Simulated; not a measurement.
Ta

Input file:

```
crystal:
  lattice:
    - [2.8504207047, 0.0, 0.0]
    - [0.0, 2.8504207047, 0.0]
    - [0.0, 0.0, 2.8504207047]
  atoms:
    - { symbol: Ta, position: [0.0, 0.0, 0.0] }
hamiltonian:
  xc: blyp
  pseudopotentials:
    kind: paw
    paw:
      Ta: "pseudopotentials/Ta.paw"
basis:
  ecutwfc: 420
  fft_grid_basis: typed
kpoints:
  mp_grid: { grid: [13, 13, 13], shift: [0, 0, 0] }
magnetization:
  spin_polarized: false
scf:
  occupations: { method: fermi_dirac, width: 0.1 }
  lower_state_search: "off"
output:
  stress: true
  write_density: true
  write_potential: true
  elf: true
  volumetric_format: npy
```

Below, planes, directions and counts refer to the conventional cell (a = 2.85 Å, b = 2.85 Å, c = 2.85 Å, α = 90.00°, β = 90.00°, γ = 90.00°).

Space group Pm-3m; set up as Ta, simple cubic; a generated structure, not necessarily the stable one; changed on purpose from its base cell (volume × 1.08); computed pressure about −8 GPa in this cell; computed without spin polarisation.

All numbers below come from DFT, BLYP, plane waves (420 eV) with PAW, scalar-relativistic.

> Predict the valence pseudo-density and electron localisation function between the atoms.

Ta–Ta (2.85 Å): ρ is about 0.35 e/Å³ halfway; the ELF is about 0.45 at the midpoint.

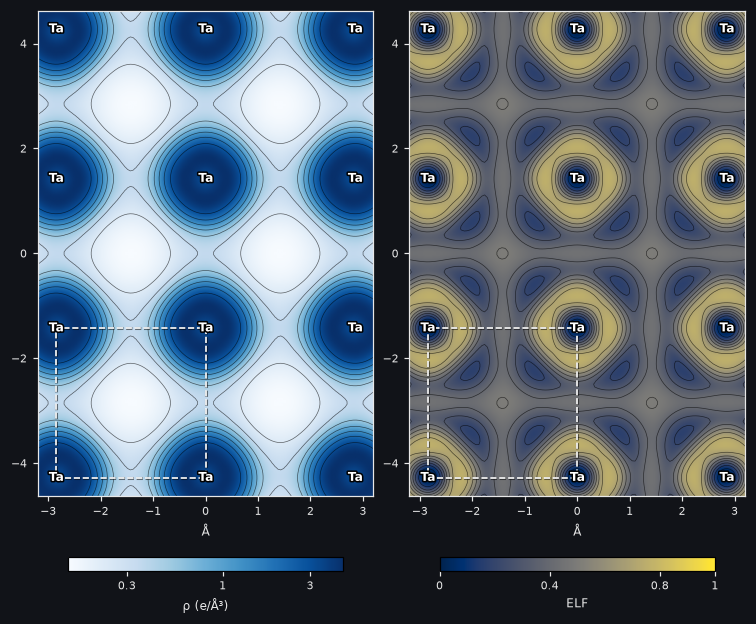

Computed valence pseudo-density and electron localisation function on the (100) plane of the conventional cell, in this order. 

In a PAW calculation such maps are meaningful between the atoms, not at the nuclei.

Time and hardware: the BLYP equation of state behind this took 0.95 s on 2 threads of Intel Xeon Platinum 8488C (Sapphire Rapids). The host was shared with other jobs. The program was a development build.
